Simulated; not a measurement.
System: Mn.

```
CELL_PARAMETERS angstrom
2.78739 0.00000 0.00000
0.00000 2.78739 0.00000
0.00000 0.00000 2.78739
ATOMIC_POSITIONS crystal
Mn 0.00000 0.00000 0.00000
Mn 0.50000 0.50000 0.50000
```

Space group Im-3m; set up as Mn, bcc; a generated structure, not necessarily the stable one; spin-polarised.

The calculation used DFT, r2SCAN, plane waves (500 eV) with PAW, scalar-relativistic.

> What can the converged valence pseudo-density, electron localisation function and spin density tell about the bonding?

Mn–Mn (2.41 Å): ρ is about 0.41 e/Å³ halfway; the ELF is about 0.30 at the midpoint (no shared electron pair shows on this line).
The spin density sits on Mn: +1.1 μB (×2) in one cell of 2 atoms: parallel moments, as they must be, since the calculation's own cell holds one magnetic site. The cell of the calculation (1 atoms) carries 1.0 μB of net spin moment.

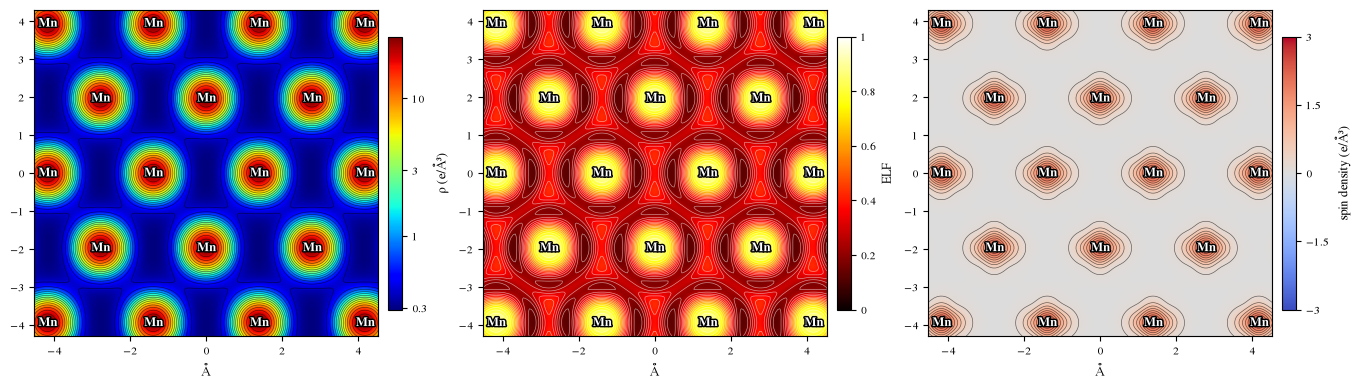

Computed valence pseudo-density, electron localisation function and spin density on the (101) plane of the conventional cell, in this order. 

Core electrons are frozen (PAW), and the valence fields are smoothed inside the atomic spheres.

Timing: the run behind this took 1.9 s of wall time on 4 threads of Arm Neoverse V1, with a peak memory of 0.28 GiB. The command was `dft run input.yaml --threads 4 --pin off --max-ram 8192MiB --backend cpu --events-out ev --progress --plain --runs-dir out`. The host was shared, and the program was a development build.
